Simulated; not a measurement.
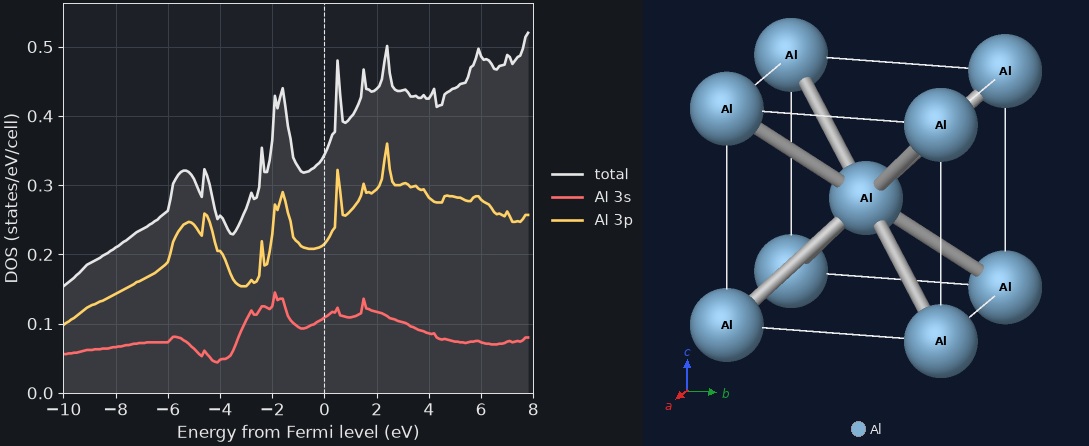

Density of states, beside the structure. Energies are counted from the Fermi level. The partial curves are projected on Löwdin-orthogonalised atomic shells.

Calculation on Al, space group Im-3m (No. 229), 1 atom in the cell, bcc type.

Method: DFT HSE06, scalar-relativistic, plane waves, PAW, no spin polarisation, 10×10×10 k mesh, 420 eV cutoff, Gaussian smearing of 0.05 eV.

Metal or insulator, and how many states lie at the Fermi level?

Answer. It is a metal. The density of states at the Fermi level is about 0.35 per eV and cell (mean within 0.25 eV).

What carries the states at the Fermi level?

Answer. By projected weight, the states within 0.3 eV of the Fermi level are Al 3p (65 %) and Al 3s (35 %).

Run time: the HSE06 single point behind this took 40 s on 4 threads (processor not recorded). The program was a development build.
